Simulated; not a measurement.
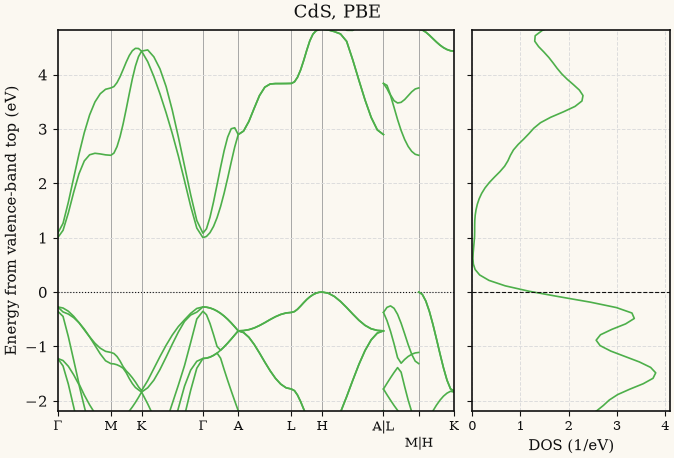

Band structure and density of states of CdS, space group P6_3/mmc, 4 atoms in the cell, relaxed with r2SCAN (a = 4.409 Å, c = 5.748 Å (hexagonal axes)). Computed with an electronic-structure code: PBE, built-in PAW set, no spin polarisation, no spin-orbit coupling, 6×6×4 k mesh, 420 eV cutoff. Energies are counted from the top of the valence band. The DOS curve is built from the levels of the k mesh with Gaussians 0.55 eV wide, which also blur the band edges; ripples of that width can come from the mesh.

The bands leave a gap. The gap along this path is 1.00 eV and indirect, from the valence-band top at H to the conduction-band bottom at Γ; the smallest direct gap is 1.27 eV, at Γ. Two bands meet at the valence-band top at H: it is doubly degenerate (spin aside). The direct gaps are 1.27 eV at Γ, 3.61 eV at A and 4.21 eV at L.

LDA, GGA and most meta-GGA functionals understate gaps. The usual form of CdS is wurtzite or zincblende.

Cost: the PBE band structure behind this (4 atoms in its input) took 7.3 s of wall time on 2 threads (processor not recorded). The program was a development build.
